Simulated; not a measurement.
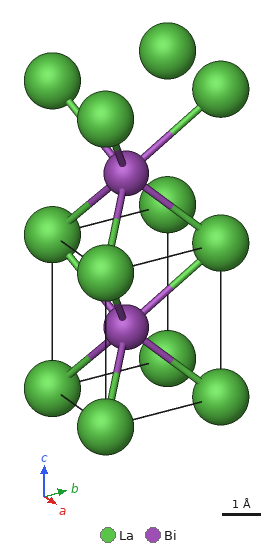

This is a crystal of LaBi (built on the WC type). The picture is a ball-and-stick view of the cell of the calculation, repeated 1 × 1 × 2 with one cell outlined, seen slightly off an axis.

These are results of DFT PBE, scalar-relativistic, plane waves, PAW, not measurements. (plane-wave cutoff 420 eV; k-point mesh 8 × 8 × 8; occupations gaussian; smearing width 0.05 eV; no spin polarisation)

Change: The cell is strained by +2.0 % along [1 2 0] and none across it (volume +2.0 %), the atoms keeping their fractional coordinates. No relaxation follows.

Q: What does the calculation give for the changed structure?

A: The energy rises by 3.2 meV per atom. The pressure goes from 0.0 to −0.8 GPa. The principal stresses (compression positive) are −1.3 GPa along [1 2 0] and −0.5 GPa across it. The largest forces, 0.054 eV/Å, act on La and Bi; on the Bi atom it points along [1 2 0]. Near-neighbour distances before and after: Bi–La 3.370 → 3.381 to 3.412 Å. The space group (tolerance 0.01 Å) goes from P-6m2 (No. 187) to Amm2 (No. 38).

Drawn alike, the variant:

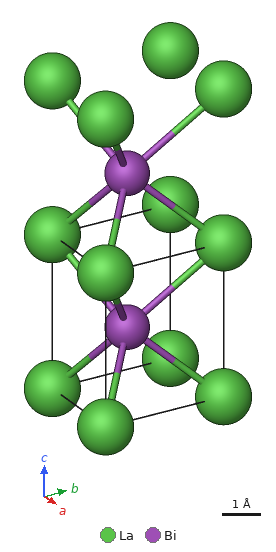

Wall times with 2 atoms in the input: PBE single point, 7.1 s; PBE cell relaxation, 12 s. They ran on 2 threads of Arm Neoverse V2. Launch command: `dft run input.yaml --threads 2 --pin off --max-ram 2662MiB --backend cpu --events-out ev --progress --plain --runs-dir out`. Each time covers all that its run computed. The hosts were shared, so the times are rough. The program was a development build.
